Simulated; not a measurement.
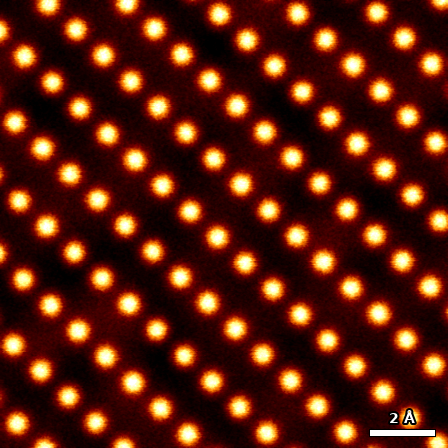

Z-contrast image of C (P6/mmm, No. 191) along [102]. Simulation: incoherent imaging, intensity Z^1.8 per atom, probe width 0.53 Å, thin sample. The probe carries 15 % of its weight in a tail 2.5 times as wide. Shot noise, a slight drift and the speckle of an amorphous layer were added. Structure used: the geometry relaxed with the program, DFT, PBEsol, plane waves (420 eV) with PAW, scalar-relativistic; the starting structure was generated, so it need not be a known form of this composition.

Interpret the image.

Answer. The columns repeat on a rectangular net of 1.18 × 5.13 Å (plane group p2mm). All columns are alike (C). The shortest distance between visible columns is 1.18 Å in projection. Along the beam the structure repeats every 6.45 Å (by the cell; the image doesn't show it).

The PBEsol relaxation behind this (3 atoms in its input) took 30 s (wall time) on 2 threads of Arm Neoverse V2. The host was shared, and the program was a development build.
